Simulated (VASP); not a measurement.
Cu2Te: geometry relaxation

- system: Cu2Te (Fm-3m, 3 atoms in the cell)
- method: DFT, plane waves, PAW, settings varied from a PBE run (VASP 6.6.1)

The structure was built on a prototype by a generator.

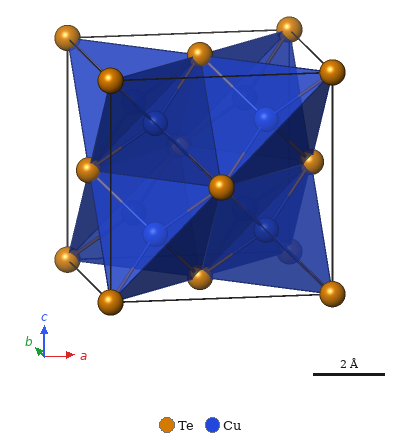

*The starting structure (polyhedral view of the cell 4 times as large as that of the calculation, set on its symmetry axes, seen slightly off an axis; polyhedra are completed across the faces of the cell).*

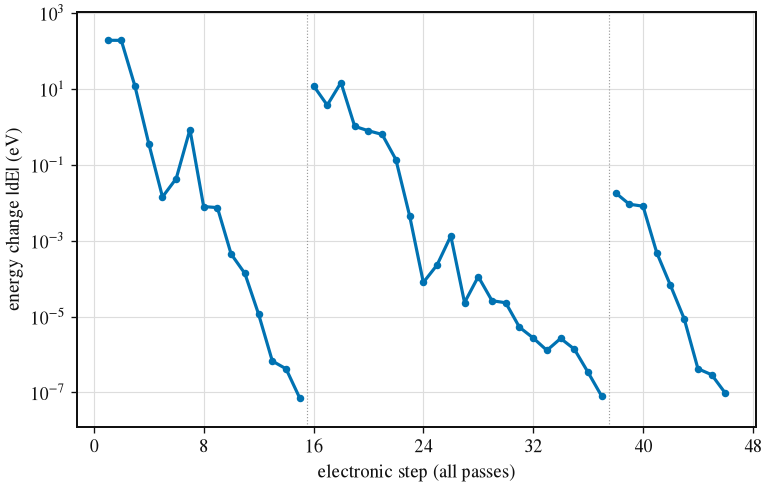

*Convergence of the self-consistent field: energy change |dE| against the electronic step. Each stretch between dotted lines is the SCF of one geometry step of a relaxation.*

The 3 ionic steps take 9 to 22 electronic steps each. The density is held fixed in the first few steps, and dE rises again when its update begins.

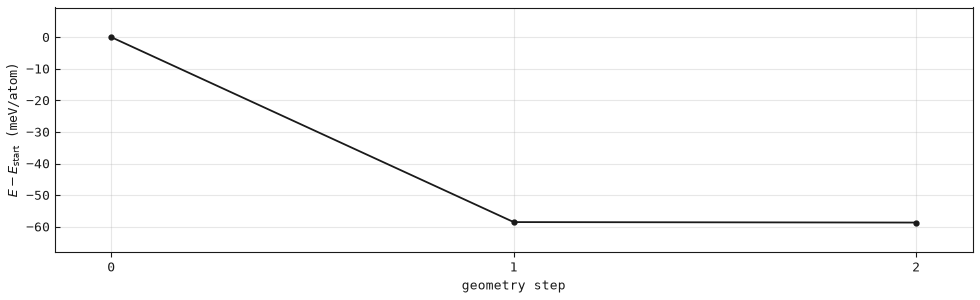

*Progress of the relaxation, step by step (steps are counted from 0).*

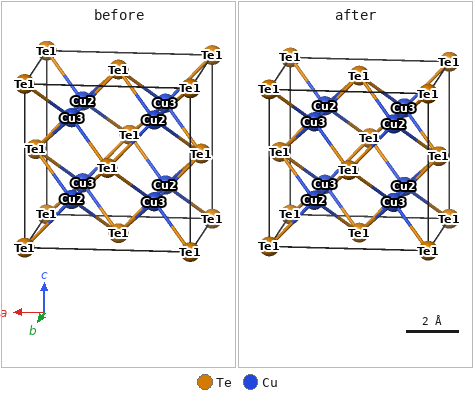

*Before (left) and after (right) the relaxation, at one scale (ball-and-stick view of the cell 4 times as large as that of the calculation, set on its symmetry axes, seen at an oblique angle).*

After 2 geometry steps the energy has fallen by 58.7 meV per atom. All forces vanish by symmetry, so only the cell relaxes. No atom moves by more than 0.005 Å relative to the cell. Cell: a = b = c 6.442 → 6.179 Å (−4.1 %). Volume −11.7 %. Among the contacts that change: Te1–Cu2 2.789 → 2.676 Å. The space group stays Fm-3m (No. 225). (Atoms are counted from 1 in the order of the input.)

These pictures come from the run below.

## INCAR
```
ENCUT = 600.000000
SIGMA = 0.020000
EDIFF = 1.00e-07
GGA = PE
PREC = Accurate
IBRION = 2
ISIF = 3
ISMEAR = -1
NBANDS = 21
NELM = 120
NSW = 40
LASPH = .TRUE.
LCHARG = .FALSE.
LWAVE = .FALSE.
LREAL = .FALSE.
EDIFFG = 1e-05
```

## KPOINTS
```
KPOINTS created by Atomic Simulation Environment
0
Gamma
6 6 6
0 0 0
```

## POSCAR
```
Te Cu
 1.0000000000000000
     0.0000000000000000    3.2207831176999999    3.2207831176999999
     3.2207831176999999    0.0000000000000000    3.2207831176999999
     3.2207831176999999    3.2207831176999999    0.0000000000000000
 Te  Cu
   1   2
Cartesian
  0.0000000000000000  0.0000000000000000  0.0000000000000000
  1.6103915588500000  1.6103915588500000  1.6103915588500000
  4.8311746765499999  4.8311746765499999  4.8311746765499999
```

Launched with:
```bash
mpirun -np 1 vasp_std
```

## OSZICAR
```
N       E                     dE             d eps       ncg     rms          rms(c)
DAV:   1     0.189751627980E+03    0.18975E+03   -0.13325E+04   672   0.185E+03
DAV:   2     0.104537252824E+01   -0.18871E+03   -0.18072E+03   677   0.319E+02
DAV:   3    -0.105171740188E+02   -0.11563E+02   -0.11020E+02   831   0.103E+02
DAV:   4    -0.108787653281E+02   -0.36159E+00   -0.36057E+00   874   0.158E+01
DAV:   5    -0.108929475683E+02   -0.14182E-01   -0.14181E-01   909   0.287E+00    0.104E+01
DAV:   6    -0.109360883351E+02   -0.43141E-01   -0.14601E+01   782   0.817E+01    0.655E+00
DAV:   7    -0.100902224186E+02    0.84587E+00   -0.34891E+00   780   0.483E+01    0.201E+00
DAV:   8    -0.100981261169E+02   -0.79037E-02   -0.20664E-01  1050   0.703E+00    0.951E-01
DAV:   9    -0.100907092509E+02    0.74169E-02   -0.31048E-02   939   0.396E+00    0.269E-01
DAV:  10    -0.100911527035E+02   -0.44345E-03   -0.18413E-03  1044   0.855E-01    0.191E-01
DAV:  11    -0.100910159428E+02    0.13676E-03   -0.18136E-03   870   0.989E-01    0.353E-02
DAV:  12    -0.100910043634E+02    0.11579E-04   -0.10535E-04  1063   0.192E-01    0.155E-02
DAV:  13    -0.100910050375E+02   -0.67404E-06   -0.12802E-05   844   0.580E-02    0.371E-03
DAV:  14    -0.100910054576E+02   -0.42019E-06   -0.12352E-06   889   0.109E-02    0.371E-03
DAV:  15    -0.100910055287E+02   -0.71069E-07   -0.74831E-08   663   0.431E-03
   1 F= -.10091006E+02 E0= -.10090710E+02  d E =-.100910E+02
       N       E                     dE             d eps       ncg     rms          rms(c)
DAV:   1    -0.221610212134E+02   -0.12070E+02   -0.13639E+02   762   0.216E+02    0.380E+01
DAV:   2    -0.258673005049E+02   -0.37063E+01   -0.21751E+02   737   0.364E+02    0.204E+01
DAV:   3    -0.112712078599E+02    0.14596E+02   -0.45109E+01   755   0.151E+02    0.701E+00
DAV:   4    -0.102449569475E+02    0.10263E+01   -0.63499E+00   948   0.611E+01    0.493E+00
DAV:   5    -0.110287372099E+02   -0.78378E+00   -0.43169E+00   792   0.500E+01    0.578E+00
DAV:   6    -0.104007348793E+02    0.62800E+00   -0.10326E+00   757   0.281E+01    0.265E+00
DAV:   7    -0.102638006232E+02    0.13693E+00   -0.83662E-01   941   0.216E+01    0.100E+00
DAV:   8    -0.102683216215E+02   -0.45210E-02   -0.78860E-02  1012   0.262E+00    0.159E+00
DAV:   9    -0.102684008375E+02   -0.79216E-04   -0.73807E-04   816   0.210E-01    0.161E+00
DAV:  10    -0.102681721745E+02    0.22866E-03   -0.34126E-05  1021   0.759E-02    0.160E+00
DAV:  11    -0.102668449702E+02    0.13272E-02   -0.15031E-03  1016   0.403E-01    0.124E+00
DAV:  12    -0.102668216505E+02    0.23320E-04   -0.27462E-03  1038   0.871E-01    0.533E-01
DAV:  13    -0.102667088783E+02    0.11277E-03   -0.38509E-04   960   0.174E-01    0.377E-01
DAV:  14    -0.102666826855E+02    0.26193E-04   -0.10023E-04  1028   0.731E-02    0.288E-01
DAV:  15    -0.102666595907E+02    0.23095E-04   -0.10192E-04  1044   0.113E-01    0.244E-01
DAV:  16    -0.102666543559E+02    0.52348E-05   -0.34706E-05  1026   0.959E-02    0.175E-01
DAV:  17    -0.102666516270E+02    0.27289E-05   -0.36842E-06   941   0.405E-02    0.109E-01
DAV:  18    -0.102666503415E+02    0.12855E-05   -0.78288E-07   998   0.684E-03    0.629E-02
DAV:  19    -0.102666476824E+02    0.26591E-05   -0.10984E-06  1038   0.255E-02    0.267E-02
DAV:  20    -0.102666462998E+02    0.13827E-05   -0.73812E-07  1043   0.133E-02    0.722E-03
DAV:  21    -0.102666459619E+02    0.33791E-06   -0.38196E-08   351   0.277E-03    0.138E-03
DAV:  22    -0.102666458832E+02    0.78704E-07   -0.41008E-08   351   0.262E-03
   2 F= -.10266646E+02 E0= -.10266328E+02  d E =-.175640E+00
       N       E                     dE             d eps       ncg     rms          rms(c)
DAV:   1    -0.102848358199E+02   -0.18190E-01   -0.26303E-01   757   0.110E+01    0.111E+00
DAV:   2    -0.102757248631E+02    0.91110E-02   -0.17746E-01   752   0.105E+01    0.525E-01
DAV:   3    -0.102676414796E+02    0.80834E-02   -0.38911E-02   747   0.503E+00    0.185E-01
DAV:   4    -0.102671601380E+02    0.48134E-03   -0.81739E-04   978   0.338E-01    0.696E-02
DAV:   5    -0.102670939375E+02    0.66200E-04   -0.54608E-05  1073   0.164E-01    0.231E-02
DAV:   6    -0.102670852432E+02    0.86943E-05   -0.12926E-05   998   0.351E-02    0.278E-03
DAV:   7    -0.102670856658E+02   -0.42263E-06   -0.57531E-07   898   0.678E-03    0.377E-03
DAV:   8    -0.102670859590E+02   -0.29321E-06   -0.27524E-08   433   0.282E-03    0.620E-04
DAV:   9    -0.102670860543E+02   -0.95300E-07   -0.10853E-08   351   0.125E-03
   3 F= -.10267086E+02 E0= -.10266776E+02  d E =-.176081E+00
```

## Parts of OUTCAR
```
k-points           NKPTS =     16   k-points in BZ     NKDIM =     16   number of bands    NBANDS=     21

   NELECT =      28.0000    total number of electrons

   dimension x,y,z NGX =    36 NGY =   36 NGZ =   36
   dimension x,y,z NGXF=    72 NGYF=   72 NGZF=   72

  energy-cutoff  :      600.00
  volume of cell :       58.98
      direct lattice vectors                 reciprocal lattice vectors
     0.000000000  3.089602695  3.089602695    -0.161833106  0.161833106  0.161833106
     3.089602695  0.000000000  3.089602695     0.161833106 -0.161833106  0.161833106
     3.089602695  3.089602695  0.000000000     0.161833106  0.161833106 -0.161833106

 k-points in reciprocal lattice and weights: KPOINTS created by Atomic Simulation Env
   0.00000000  0.00000000  0.00000000       0.005
   0.16666667  0.00000000  0.00000000       0.037
   0.33333333  0.00000000  0.00000000       0.037
   0.50000000  0.00000000  0.00000000       0.019
   0.16666667  0.16666667  0.00000000       0.028
   0.33333333  0.16666667  0.00000000       0.111
   0.50000000  0.16666667  0.00000000       0.111
  -0.33333333  0.16666667  0.00000000       0.111
  -0.16666667  0.16666667  0.00000000       0.056
   0.33333333  0.33333333  0.00000000       0.028
   0.50000000  0.33333333  0.00000000       0.111
  -0.33333333  0.33333333  0.00000000       0.056
   0.50000000  0.50000000  0.00000000       0.014
   0.50000000  0.33333333  0.16666667       0.111
  -0.33333333  0.33333333  0.16666667       0.111
  -0.33333333  0.50000000  0.16666667       0.056

 E-fermi :   7.0855

 k-point     1 :       0.0000    0.0000    0.0000
  band No.  band energies     occupation
      1      -6.3798      2.00000
      2       2.2690      2.00000
      3       2.2690      2.00000
      4       2.2690      2.00000
      5       3.4871      2.00000
      6       3.4871      2.00000
      7       4.3658      2.00000
      8       4.3658      2.00000
      9       4.3658      2.00000
     10       4.6715      2.00000
     11       4.6715      2.00000
     12       6.8980      1.99983
     13       7.1507      0.07390
     14       7.1507      0.07390
     15       7.1507      0.07390
     16       9.4042      0.00000
     17       9.4042      0.00000
     18       9.4042      0.00000
     19      11.3073      0.00000
     20      14.7656      0.00000
     21      14.7656      0.00000

 k-point     2 :       0.1667    0.0000    0.0000
  band No.  band energies     occupation
      1      -6.1909      2.00000
      2       1.8123      2.00000
      3       2.3077      2.00000
      4       2.3077      2.00000
      5       3.5461      2.00000
      6       3.5461      2.00000
      7       4.2771      2.00000
      8       4.3117      2.00000
      9       4.3117      2.00000
     10       4.5589      2.00000
     11       4.5589      2.00000
     12       5.5213      2.00000
     13       6.8047      2.00000
     14       6.8047      2.00000
     15       7.5769      0.00000
     16       9.8692      0.00000
     17       9.9958      0.00000
     18       9.9958      0.00000
     19      12.7617      0.00000
     20      13.7312      0.00000
     21      13.7312      0.00000

 k-point     3 :       0.3333    0.0000    0.0000
  band No.  band energies     occupation
      1      -5.7478      2.00000
      2       0.7829      2.00000
      3       2.3887      2.00000
      4       2.3887      2.00000
      5       3.7212      2.00000
      6       3.7212      2.00000
      7       4.0927      2.00000
      8       4.1639      2.00000
      9       4.1639      2.00000
     10       4.3039      2.00000
     11       4.3039      2.00000
     12       4.5107      2.00000
     13       6.4239      2.00000
     14       6.4239      2.00000
     15       7.2105      0.00385
     16      10.4393      0.00000
     17      10.4393      0.00000
     18      12.1382      0.00000
     19      12.6068      0.00000
     20      14.2091      0.00000
     21      14.2091      0.00000

 k-point     4 :       0.5000    0.0000    0.0000
  band No.  band energies     occupation
      1      -5.4778      2.00000
      2       0.2121      2.00000
      3       2.4319      2.00000
      4       2.4319      2.00000
      5       3.9190      2.00000
      6       3.9190      2.00000
      7       4.0151      2.00000
      8       4.0670      2.00000
      9       4.0670      2.00000
     10       4.0856      2.00000
     11       4.0856      2.00000
     12       4.1883      2.00000
     13       6.3018      2.00000
     14       6.3018      2.00000
     15       7.0880      0.93690
     16      10.3831      0.00000
     17      10.3831      0.00000
     18      12.3615      0.00000
     19      14.2107      0.00000
     20      16.0608      0.00000
     21      16.0608      0.00000

 k-point     5 :       0.1667    0.1667    0.0000
  band No.  band energies     occupation
      1      -6.1273      2.00000
      2       1.7082      2.00000
      3       2.3236      2.00000
      4       2.3236      2.00000
      5       3.5227      2.00000
      6       3.5843      2.00000
      7       4.2524      2.00000
      8       4.2524      2.00000
      9       4.3263      2.00000
     10       4.4149      2.00000
     11       4.6674      2.00000
     12       5.7177      2.00000
     13       6.2051      2.00000
     14       6.2051      2.00000
     15       8.2668      0.00000
     16       8.8547      0.00000
     17      10.7375      0.00000
     18      10.7375      0.00000
     19      12.2598      0.00000
     20      13.5629      0.00000
     21      15.6833      0.00000

 [... the levels of 10 k-points are left out ...]

 k-point    16 :      -0.3333    0.5000    0.1667
  band No.  band energies     occupation
      1      -5.1486      2.00000
      2       0.4998      2.00000
      3       1.5899      2.00000
      4       2.4388      2.00000
      5       3.6845      2.00000
      6       3.7020      2.00000
      7       3.7043      2.00000
      8       4.0864      2.00000
      9       4.1768      2.00000
     10       4.1904      2.00000
     11       4.3213      2.00000
     12       4.3846      2.00000
     13       4.8465      2.00000
     14       4.8522      2.00000
     15       8.8723      0.00000
     16       9.6286      0.00000
     17      12.0536      0.00000
     18      12.6044      0.00000
     19      15.9160      0.00000
     20      16.4352      0.00000
     21      16.4460      0.00000

  Total        0.0017052      0.0017052      0.0017052      0.0000000      0.0000000     -0.0000000
  in kB        0.0463190      0.0463190      0.0463190      0.0000000      0.0000000     -0.0000000
  external PRESSURE =       0.0463190 kB  Pullay stress =       0.0000000 kB

 POSITION                                       TOTAL-FORCE (eV/Angst)
 -----------------------------------------------------------------------------------
      0.00000      0.00000      0.00000         0.000000      0.000000      0.000000
      1.54480      1.54480      1.54480         0.000000     -0.000000     -0.000000
      4.63440      4.63440      4.63440        -0.000000     -0.000000      0.000000
 -----------------------------------------------------------------------------------
    total drift:                                0.000000      0.000000      0.000000

  FREE ENERGIE OF THE ION-ELECTRON SYSTEM (eV)
  ---------------------------------------------------
  free  energy   TOTEN  =       -10.2670860543 eV

  energy  without entropy=      -10.2664652824  energy(sigma->0) =      -10.26677567
```

## CONTCAR
```
Te Cu
   1.00000000000000
     0.0000000000000000    3.0896026953888200    3.0896026953888200
     3.0896026953888200    0.0000000000000000    3.0896026953888200
     3.0896026953888200    3.0896026953888200    0.0000000000000000
  Te              Cu
     1     2
Direct
     0.0000000000000000    0.0000000000000000    0.0000000000000000
     0.2500000000000000    0.2500000000000000    0.2500000000000000
     0.7500000000000000    0.7500000000000000    0.7500000000000000

  0.00000000E+00  0.00000000E+00  0.00000000E+00
  0.00000000E+00  0.00000000E+00  0.00000000E+00
  0.00000000E+00  0.00000000E+00  0.00000000E+00
```

## Trajectory as extended XYZ (Å, eV, eV/Å), 3 frames, from step=None to step=None
```
3
Lattice="0.0000 3.2208 3.2208 3.2208 0.0000 3.2208 3.2208 3.2208 0.0000" Properties=species:S:1:pos:R:3:forces:R:3 step=None energy=-10.09101
Te    0.0000    0.0000    0.0000    0.0000   0.0000   0.0000
Cu    1.6104    1.6104    1.6104    0.0000   0.0000   0.0000
Cu    4.8312    4.8312    4.8312    0.0000   0.0000   0.0000
3
Lattice="0.0000 3.0836 3.0836 3.0836 0.0000 3.0836 3.0836 3.0836 0.0000" Properties=species:S:1:pos:R:3:forces:R:3 step=None energy=-10.26665
Te    0.0000    0.0000    0.0000    0.0000   0.0000   0.0000
Cu    1.5418    1.5418    1.5418    0.0000   0.0000   0.0000
Cu    4.6254    4.6254    4.6254    0.0000   0.0000   0.0000
3
Lattice="0.0000 3.0896 3.0896 3.0896 0.0000 3.0896 3.0896 3.0896 0.0000" Properties=species:S:1:pos:R:3:forces:R:3 step=None energy=-10.26709
Te    0.0000    0.0000    0.0000    0.0000   0.0000   0.0000
Cu    1.5448    1.5448    1.5448    0.0000   0.0000   0.0000
Cu    4.6344    4.6344    4.6344    0.0000   0.0000   0.0000
```

## Summary

| quantity | value |
| --- | --- |
| outcome | converged |
| space group (tolerance 0.01 Å) | Fm-3m (225) |
| electrons treated | 28 |
| free energy | −10.2671 eV |
| Fermi energy | 7.085 eV |
| pressure | 0.00 GPa |
| final volume | 58.98 Å³ |
| largest force (length of the vector) at the end | under 0.001 eV/Å |
| final cell | a = 4.369 Å, b = 4.369 Å, c = 4.369 Å, α = 60.00°, β = 60.00°, γ = 60.00° |
| hardware | 1 CPU thread, shared host |
| wall time | 1.7 min |
| peak memory | 0.22 GiB |

## Notes

Settings noted for this run: EDIFFG = 1e-05. The volume changed by more than 5 % on the plane waves of the start, so the result carries a basis error; a second relaxation from the end is advised.

Hardware: one MPI rank of Intel Xeon Platinum 8488C. The machine was shared with other jobs.
